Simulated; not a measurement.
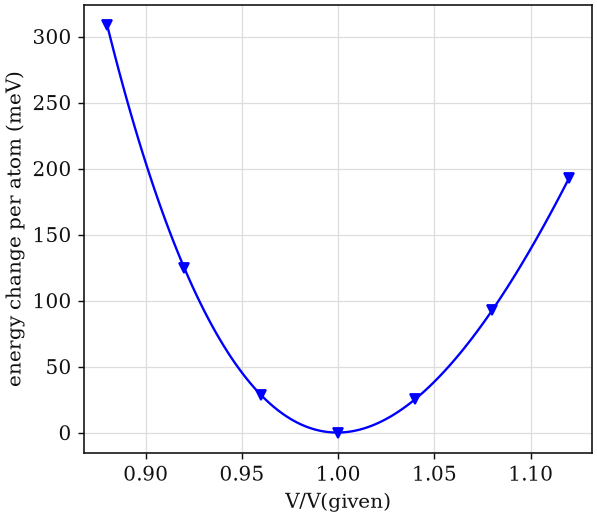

**Figure.** Energy change per atom against V/V(given) for Ir, space group P6_3/mmc (No. 194).

V(given) is 14.23 Å³/atom.

A third-order Birch–Murnaghan fit gives V0 = 14.22 Å³/atom, B0 = 376 GPa and B′ = 5.0. The energy change per atom is 308 meV at V/V(given) 0.88 and 193 meV at 1.12; the lowest computed point is at V/V(given) 1.00 (0 meV), in a single well.

Computed with an electronic-structure code: plane-wave DFT, scalar-relativistic PAW made under PBE with cores redone for the functional, no dispersion; the given relaxed cell is scaled uniformly, energy at zero smearing counts from the unscaled cell, pressure at the given Fermi-Dirac smearing is positive in compression. Level: r2SCAN, spin-polarised. The state reached is without moments.

wave cutoff 500 eV; smearing width 0.05 eV; k mesh 15×15×4.

Cell as given: a = 2.719 Å, b = 2.719 Å, c = 8.893 Å, α = 90.00°, β = 90.00°, γ = 120.00°; 4 atoms.

Caveats: search for a lower magnetic state is off.

Run times: 7 timed runs behind this (r2SCAN equation of state; inputs of 4 atoms) needed 43 to 80 s of wall time each (median 58 s), on 2 threads of Arm Neoverse V1. The hosts were shared, and the program was a development build.
